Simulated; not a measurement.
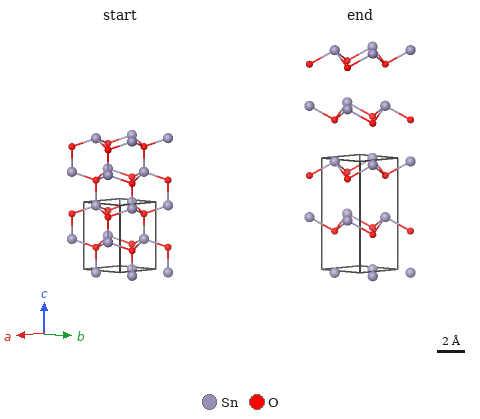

The structure of crystalline SnO (built on the wurtzite type) before (left) and after (right) a relaxation, at one scale.

Style: ball-and-stick. Shown: the cell of the calculation, repeated 2 × 2 × 2 with one cell outlined, from a free direction.

Theory: DFT, PBEsol, plane waves, PAW. (plane-wave cutoff 420 eV; k-point mesh 9 × 9 × 4; occupations fermi dirac; smearing width 0.03 eV; no spin polarisation; cell and atoms relaxed; force threshold 0.01 eV/Å; at most 120 steps)

Describe what moved and what it gained.

After 27 accepted moves (32 points after the start) the energy has fallen by 9.406 eV per cell of the calculation. Largest force component: 0.77 eV/Å at the start, 0.00024 eV/Å at the end. Pressure: 134.08 GPa at the start and 0.01 GPa at the end. At 5 points the geometry stayed and the basis and grid were re-selected for the new cell (energy shift of 0.790 eV per cell of the calculation at most each time). The largest moves relative to the cell, 0.005 Å, are those of Sn and O atoms. Largest moves by element: O 0.005 Å, Sn 0.005 Å. Cell: a = b 3.130 → 3.291 Å (+5.1 %), c 5.111 → 8.475 Å (+65.8 %). Volume +83.3 %. Among the contacts that change: O–Sn 1.917 → 3.168 Å, O–Sn 1.917 → 2.180 Å. Near contacts open: O–Sn (1.92 → 3.17 Å). Among the angles between lasting bonds that change: Sn–O–Sn 109.5° → 98.0°, O–Sn–O 109.5° → 98.0°. The space group stays P6_3mc (No. 186).

Run time: the PBEsol relaxation behind this (4 atoms in its input) took 51 s of wall time on 2 threads of AMD EPYC 7R13 (Zen 3), with a peak memory of 0.59 GiB. Launch command: `dft run input.yaml --threads 2 --pin off --max-ram 20275MiB --backend cpu --events-out ev --progress --plain --runs-dir out`. The host was shared with other jobs. The program was a development build.
